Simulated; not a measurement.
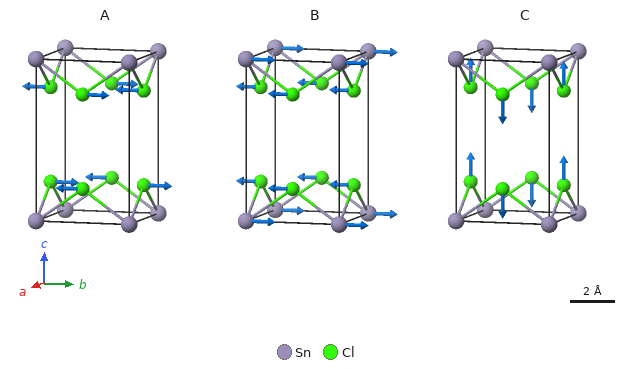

Modes of a crystal of SnCl4 (a generated structure), space group P4/mmm (No. 123), at the zone centre (one member of each degenerate set). The blue arrows give the relative displacements of the atoms. A ball-and-stick model of the cell of the calculation, seen slightly off an axis.

Computed with DFT PBE, scalar-relativistic, plane waves, PAW.

The frequencies depend somewhat on the k-mesh and the smearing.

Give the symmetry species and the selection rules of each.

Answer. A is E_g, Raman-active by symmetry (167 cm⁻¹). B is E_u, infrared-active by symmetry (38i cm⁻¹). C is B₂u, silent by symmetry (neither infrared- nor Raman-active) (25i cm⁻¹). The crystal has a centre of inversion, so no mode is both. In a metal the free carriers screen the infrared response.

The PBE phonon run behind this took 7.6 min on one thread of Intel Xeon Platinum 8488C (Sapphire Rapids), with a peak memory of 1.3 GiB. The host was shared with other jobs. The program was a development build.
